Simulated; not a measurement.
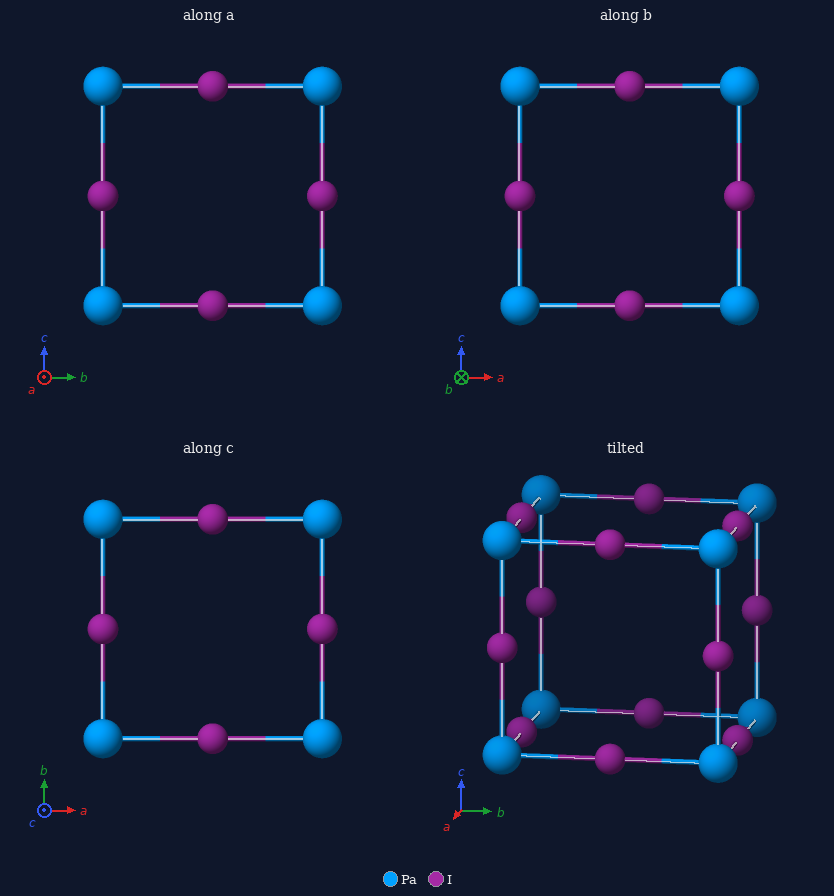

Ball-and-stick model, viewed along the a axis, along the b axis, along the c axis and slightly off an axis. The box is the conventional unit cell; atoms on or close to its faces, edges and corners are drawn wherever they repeat.

Lattice parameters: a = 7.0358 Å, b = 7.0358 Å, c = 7.0358 Å, α = 90.000°, β = 90.000°, γ = 90.000°.

Reconstruct the structure as a CIF with its space group and independent sites.

```cif
data_structure
_symmetry_space_group_name_H-M 'P m -3 m'
_symmetry_Int_Tables_number 221
_cell_length_a 7.0358
_cell_length_b 7.0358
_cell_length_c 7.0358
_cell_angle_alpha 90.000
_cell_angle_beta 90.000
_cell_angle_gamma 90.000
_cell_volume 348.29
loop_
_atom_site_label
_atom_site_type_symbol
_atom_site_symmetry_multiplicity
_atom_site_Wyckoff_symbol
_atom_site_fract_x
_atom_site_fract_y
_atom_site_fract_z
_atom_site_occupancy
Pa1 Pa 1 a 0.0000 0.0000 0.0000 1
I1 I 3 d 0.5000 0.0000 0.0000 1
```

Its origin is a structure type filled with these elements by a generator (whether the compound takes this form wasn't checked). Earlier steps of the study may have refined or changed the cell and positions. The program was used for an electronic-structure calculation on it.

Timing: the PBEsol single point behind this (4 atoms in its input) took 8.7 s (wall time) on 4 threads of Arm Neoverse V1, with a peak memory of 0.84 GiB. Launch command: `dft run input.yaml --threads 4 --pin off --max-ram 4096MiB --backend cpu --events-out ev --progress --plain --runs-dir out`. The host was shared, so the time is rough. The program was a development build.
